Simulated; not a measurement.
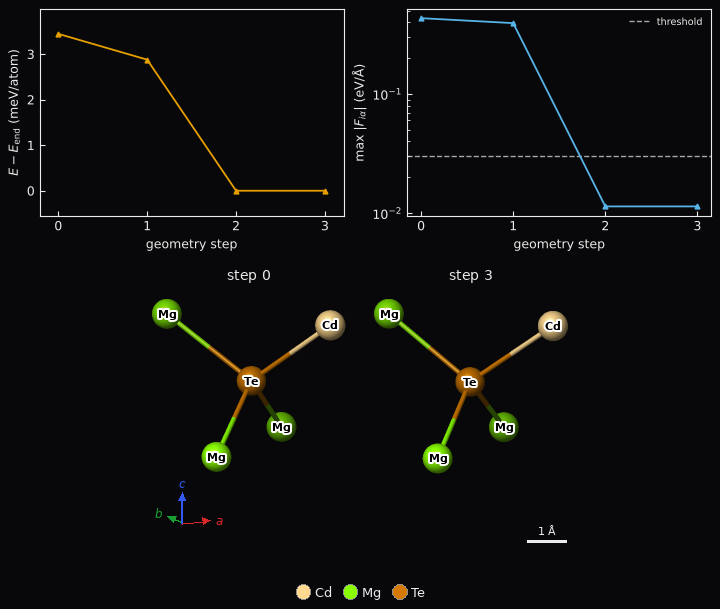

First and last geometry of a relaxation of a crystal of Cd$_{6}$Mg$_{26}$Te$_{32}$ (a generated structure, set up in P1), with the history of the run. A ball-and-stick model of the atoms within 4.2 Å of the atom that moves most (axes of the cell of the calculation), seen slightly off an axis.

Theory: DFT, PBEsol, PAW, plane waves. (plane-wave cutoff 420 eV; k-point mesh 1 × 1 × 1; mesh shifted by (0.25, 0.25, 0.25); no spin polarisation; cell relaxed at fixed shape; force threshold 0.03 eV/Å; at most 80 steps)

Read the history and describe the run.

It converged. A Te atom moves most: 0.091 Å roughly along [−3 0 −1]. Largest moves by element: Te 0.091 Å, Mg 0.058 Å, Cd 0.053 Å. The lattice vectors keep their values. Near-neighbour distances that change, for instance: Cd–Te 2.758 → 2.814 Å, Mg–Te 2.741 → 2.787 Å, Mg–Te 2.820 → 2.786 Å. Among the angles between lasting bonds that change: Cd–Te–Mg 112.8° → 108.7°, Mg–Te–Mg 106.6° → 110.2°. The space group stays P1 (No. 1). Over 3 geometry steps the energy falls by 3.4 meV per atom. Largest force component: 0.43 eV/Å at the start, 0.011 eV/Å at the end. Pressure: 0.06 GPa at the start and 0.01 GPa at the end. The run took 6.6 s on 1 × NVIDIA GB200 with 8 threads of Arm Neoverse-V2, peak memory 2.2 GiB.

```tsv
step	E − E(0), meV/atom	largest force component, eV/Å	pressure, GPa
0	0.00	0.4335	0.06
1	-0.57	0.3939	-0.01
2	-3.45	0.0114	0.01
3	-3.45	0.0114	0.01
```
